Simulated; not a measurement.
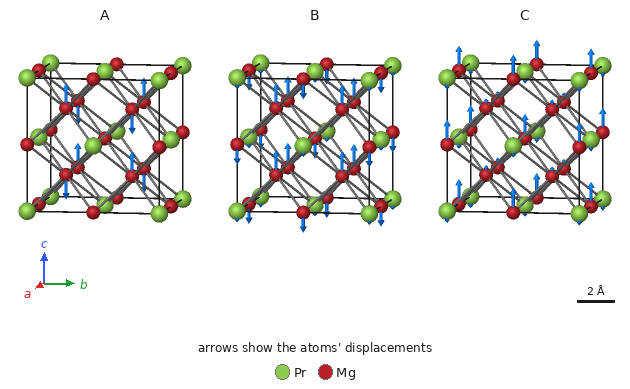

Modes of crystalline PrMg₃ (a generated structure), space group Fm-3m (No. 225), at the zone centre (one member of each degenerate set). Displacements are drawn as blue arrows; their common scale and sign are arbitrary. Style: ball-and-stick. Shown: the conventional cell (4 times the calculation's cell), slightly off an axis. Lengths and directions refer to the drawn axes.

Method: DFT PBE, scalar-relativistic, plane waves, PAW; 4f electrons in the core of a trivalent norm-conserving potential.

The frequencies depend somewhat on the k-mesh and the smearing.

Q: Give the symmetry species and the selection rules of each.

A: A is T₂g, Raman-active by symmetry (188 cm⁻¹). B is T₁u, infrared-active by symmetry (227 cm⁻¹). C is T₁u, infrared-active by symmetry (160 cm⁻¹). The crystal has a centre of inversion, so no mode is both. In a metal the free carriers screen the infrared response.

Cost: the PBE phonon run behind this took 17 min of wall time on one thread of Intel Xeon at 2.5 GHz (Skylake/Cascade Lake), with a peak memory of 2 GiB. The host was shared, so the time is rough. The program was a development build.
